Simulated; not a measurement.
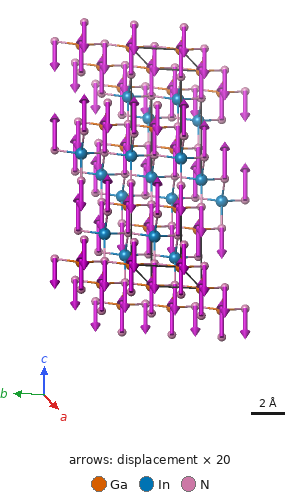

A relaxation of crystalline InGaN2 (a generated structure, set up in R3m). The starting structure is drawn; purple arrows show the displacements (the part carried along by the change of the cell is left out), 20 times their true length.

A ball-and-stick model of the conventional cell (3 times the calculation's cell), repeated 2 × 2 × 1 with one cell outlined, seen from a free direction. Lengths and directions refer to the drawn axes.

The calculation used DFT, PBE, plane waves, PAW.

Input
```yaml
crystal:
  lattice:
    - [1.5659996174, 0.9041303007, 5.1145333333]
    - [-1.5659996174, 0.9041303007, 5.1145333333]
    - [0.0, -1.8082606013, 5.1145333333]
  atoms:
    - { symbol: Ga, position: [1.0, 0.0, 0.0] }
    - { symbol: In, position: [0.5, 0.5, 0.5] }
    - { symbol: "N", position: [0.375, 0.375, 0.375] }
    - { symbol: "N", position: [0.875, 0.875, 0.875] }
kpoints:
  mp_grid: { grid: [8, 8, 8] }
hamiltonian:
  xc: pbe
scf:
  occupations: { method: fermi_dirac, width: 0.02 }
relax:
  f_tol: 0.005
  cell: {}
```

Launched with:
```bash
dft run input.yaml --threads 2 --pin off --max-ram 2211MiB --backend cpu --events-out ev --progress --plain --runs-dir out
```

Which element moves most?

Nitrogen: up to 0.13 Å, against 0.02 Å for gallium.

What happened in the run?

The largest move relative to the cell is that of N4, 0.13 Å along +c. By element the largest moves are N 0.13 Å, Ga 0.02 Å, In 0.01 Å. Cell: a = b 3.132 → 3.392 Å (+8.3 %), c 15.344 → 16.729 Å (+9.0 %). Volume +27.9 %. Among the contacts that change: In2–N3 1.918 → 2.192 Å, In2–N4 1.918 → 2.129 Å, Ga1–N3 1.918 → 2.050 Å, Ga1–N4 1.918 → 1.943 Å. Bond angles that change, for instance: N4–In2–N4 109.5° → 105.6°, In2–N4–In2 109.5° → 105.6°, Ga1–N4–In2 109.5° → 113.1°. The space group stays R3m (No. 160). The energy falls by 2.375 eV per cell of the calculation in 8 accepted moves (10 points after the start). Largest force component: 4.3 eV/Å at the start, 0.0012 eV/Å at the end. The pressure goes from 65.72 to 0.00 GPa. The SCF was repeated twice at an unchanged geometry on a basis and grid sized afresh for the cell, which shifted the energy by 91.7 meV per cell of the calculation at most. Cost: 26 s on 2 threads of AMD EPYC 7R43 64-Core Processor (Zen 3), on a shared host, peak memory 0.48 GiB.
